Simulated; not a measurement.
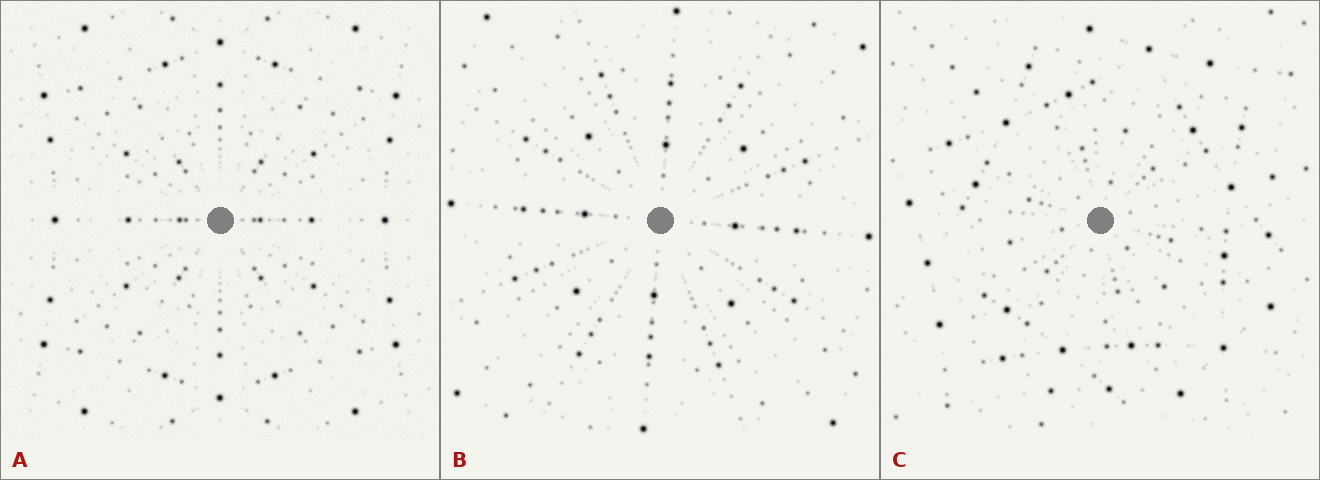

Simulated back-reflection Laue patterns (white X-rays, 0.45 to 2.2 Å, flat plate covering ±45° about the beam, kinematic intensities, seen from the source). Crystal: Nb, space group Pm-3n (No. 223), a = 5.292 Å. Structure: the end point of a relaxation with DFT, r2SCAN, plane waves (500 eV) with PAW, scalar-relativistic; the starting structure was generated, so it need not be a known form of this composition.

| atom | site | symmetry | x | y | z |
| --- | --- | --- | --- | --- | --- |
| Nb | 2a | m-3. | 0.0000 | 0.0000 | 0.0000 |
| Nb | 6c | -4m.2 | 0.2500 | 0.0000 | 0.5000 |

**The directions [001], [110], [111] point towards the source, in some order. Which is which?**

A: [110], symmetry 2mm (a twofold axis with two mirror lines). B: [001], symmetry 4mm (a fourfold axis with mirror lines). C: [111], symmetry 3m (a threefold axis with three mirror lines). The Laue class is m-3m.

The r2SCAN relaxation behind this (8 atoms in its input) needed 76 s of wall time on 2 threads (processor not recorded). The program was a development build.
